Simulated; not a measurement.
Input file:

```
crystal:
  lattice:
    - [3.3136, 0.0, 0.0]
    - [0.0, 4.3763, 0.0]
    - [0.0, 0.0, 44.32580608]
  atoms:
    - { symbol: P, position: [0.0, 0.08056, 0.2285532284] }
    - { symbol: P, position: [0.0, 0.91944, 0.1804817714] }
    - { symbol: P, position: [0.5, 0.58056, 0.1804817714] }
    - { symbol: P, position: [0.5, 0.41944, 0.2285532284] }
    - { symbol: P, position: [0.5, 0.08056, 0.3467462284] }
    - { symbol: P, position: [0.5, 0.91944, 0.2986747714] }
    - { symbol: P, position: [0.0, 0.58056, 0.2986747714] }
    - { symbol: P, position: [0.0, 0.41944, 0.3467462284] }
    - { symbol: P, position: [0.0, 0.08056, 0.4649392285] }
    - { symbol: P, position: [0.0, 0.91944, 0.4168677715] }
    - { symbol: P, position: [0.5, 0.58056, 0.4168677715] }
    - { symbol: P, position: [0.5, 0.41944, 0.4649392285] }
    - { symbol: P, position: [0.5, 0.08056, 0.5831322285] }
    - { symbol: P, position: [0.5, 0.91944, 0.5350607715] }
    - { symbol: P, position: [0.0, 0.58056, 0.5350607715] }
    - { symbol: P, position: [0.0, 0.41944, 0.5831322285] }
    - { symbol: P, position: [0.0, 0.08056, 0.7013252286] }
    - { symbol: P, position: [0.0, 0.91944, 0.6532537716] }
    - { symbol: P, position: [0.5, 0.58056, 0.6532537716] }
    - { symbol: P, position: [0.5, 0.41944, 0.7013252286] }
    - { symbol: P, position: [0.5, 0.08056, 0.8195182286] }
    - { symbol: P, position: [0.5, 0.91944, 0.7714467716] }
    - { symbol: P, position: [0.0, 0.58056, 0.7714467716] }
    - { symbol: P, position: [0.0, 0.41944, 0.8195182286] }
  periodic: [true, true, false]
scf:
  occupations: { method: gaussian, width: 0.02 }
  n_extra_bands: 6
output:
  forces: true
  stress: false
  write_density: true
  write_potential: true
  elf: true
  volumetric_format: npy
kpoints:
  mp_grid: { grid: [10, 8, 1] }
hamiltonian:
  xc: r2scan
  dispersion: rvv10
relax:
  f_tol: 0.006
  max_steps: 100
```

Run with:

```sh
dft run input.yaml --threads 8 --pin off --max-ram 26624MiB --backend cpu --events-out ev --progress --plain --runs-dir out
```

The fields are those of the run's last geometry, not of the input's.

Theory: DFT r2SCAN+rVV10, scalar-relativistic, plane waves, PAW.

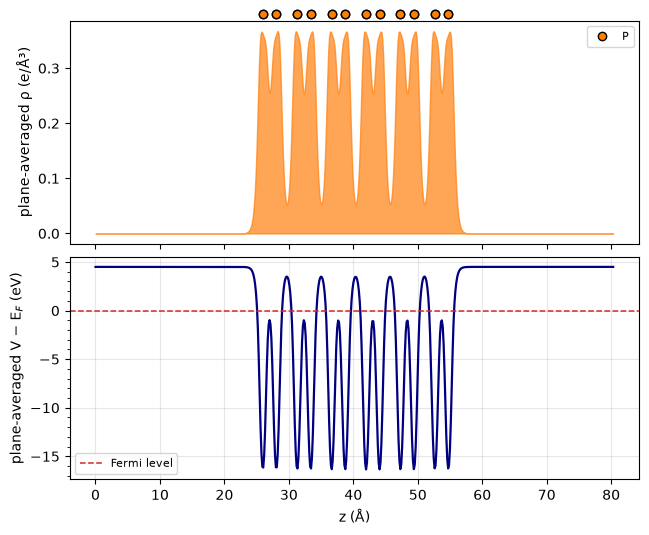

P. Plane average of the electrostatic potential (local pseudopotential plus Hartree) felt by an electron and of the valence pseudo-density across the slab. Circles mark the heights of the atoms.

In a PAW calculation such maps are meaningful between the atoms, not at the nuclei.

Q: How far above the Fermi level of the calculation is the vacuum level?

A: 4.5 eV.

Q: How thick is the slab, and how wide the vacuum?

A: The outermost nuclei are 28.8 Å apart, in 12 atomic planes; the rest of the cell's height, 51.6 Å, is vacuum.

The r2SCAN+rVV10 relaxation behind this (24 atoms in its input) took 12 min on 8 threads of Intel Xeon Platinum 8259CL (Skylake/Cascade Lake), with a peak memory of 9.8 GiB. The host was shared with other jobs. The program was a development build.
